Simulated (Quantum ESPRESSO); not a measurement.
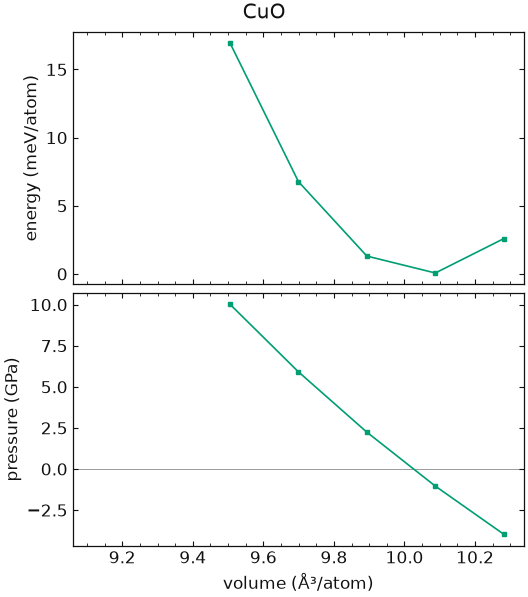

The figure shows the energy and pressure against volume for CuO, space group P6_3/mmc (No. 194) (cell built by us, not taken from a database).

Structure:
```xyz
4
Lattice="3.1795 0.0000 0.0000 -1.5898 2.7536 0.0000 0.0000 0.0000 4.4315" Properties=species:S:1:pos:R:3 pbc="T T T"
Cu    0.0000    0.0000    0.0000
Cu    0.0000    0.0000    2.2157
O     0.0000    1.8357    1.1079
O     1.5898    0.9179    3.3236
```

Calculation (Quantum ESPRESSO 7.5): plane-wave DFT, no spin polarisation; energies at scaled volumes of the given cell, shape and fractions fixed, counted from the fit's minimum, third-order Birch-Murnaghan fit. Level: PBE.

k mesh 10×10×6; occupations Fermi–Dirac; smearing width 0.05 eV; potentials SSSP 1.3 efficiency PBE; wave cutoff 748.3 eV; density cutoff 5987 eV.

The points at volume 9.12 Å³/atom and 9.31 Å³/atom are left out of the plot. What values does the calculation give there?

```
volume (Å³/atom)  energy (meV/atom)  pressure (GPa)
            9.12              53.72           19.74
            9.31              32.39           14.61
```

Keep in mind: shape and atomic fractions are frozen while scaling, which makes layered, chain and framework solids too stiff.

The PBE equation of state behind this (4 atoms in its input) took 6 min on one thread of Intel Xeon at 2.7 GHz. Command: `OMP_NUM_THREADS=1 pw.x -in pw.in > pw.out`. The host was shared, so the time is rough.
